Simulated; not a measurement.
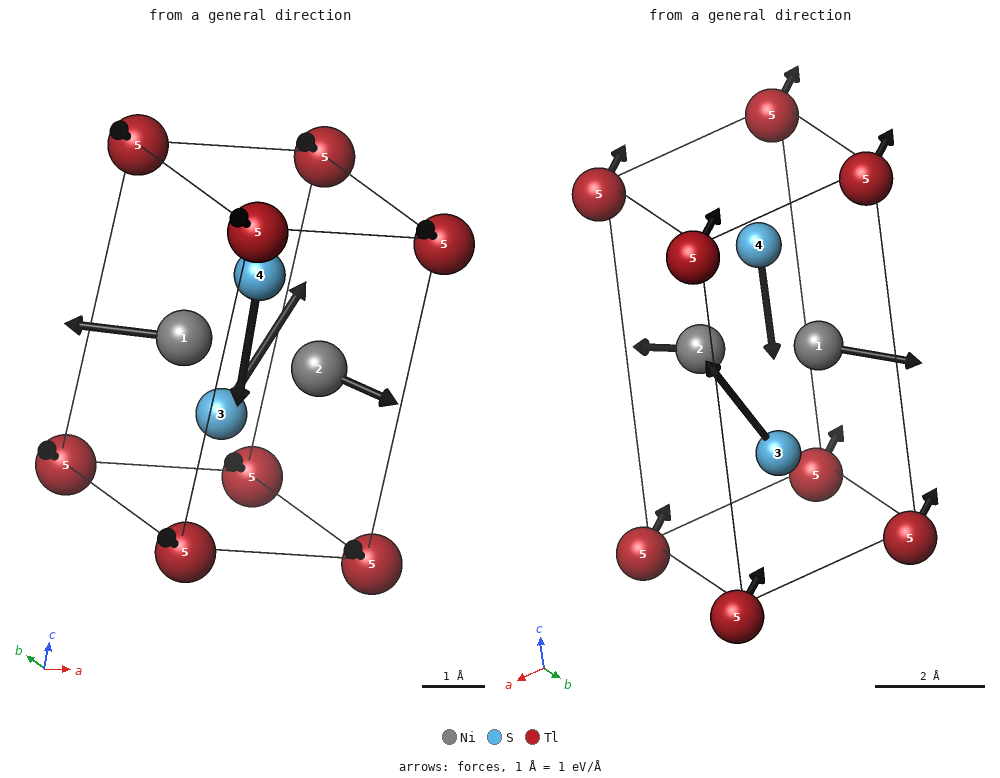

The figure gives a spheres-only picture of the atoms, viewed from two general directions. The parallelepiped is the cell (the run's own, in a reduced setting). The arrows are the computed forces on the atoms.

System: TlNi₂S₂. The numbers come from DFT, PAW plane waves, PBEsol+U, using 420 eV cutoff, k-points about 0.36 Å⁻¹ apart, Fermi-Dirac smearing of 0.059 eV, U = 5.97 eV and J = 0.66 eV on Ni d, no spin polarisation (a spin-restricted run, not always the ground state).

Question: Could this be the end point of a relaxation?

Answer: No. The atoms still feel forces of up to about 2.2 eV/Å, far above a usual threshold of 0.01 to 0.03 eV/Å.

Question: State the average force for each kind of atom.

Answer: Mean magnitudes: about Tl 0.68 eV/Å, Ni 1.3 eV/Å, S 2.1 eV/Å.

The structure is a generated cell, made by substituting some atoms of a known structure, with the atoms shaken; no relaxation was done. It went into a calculation with the program.

The run behind this (5 atoms in its input) took 10 s of wall time on 2 threads (processor not recorded). The program was a development build.
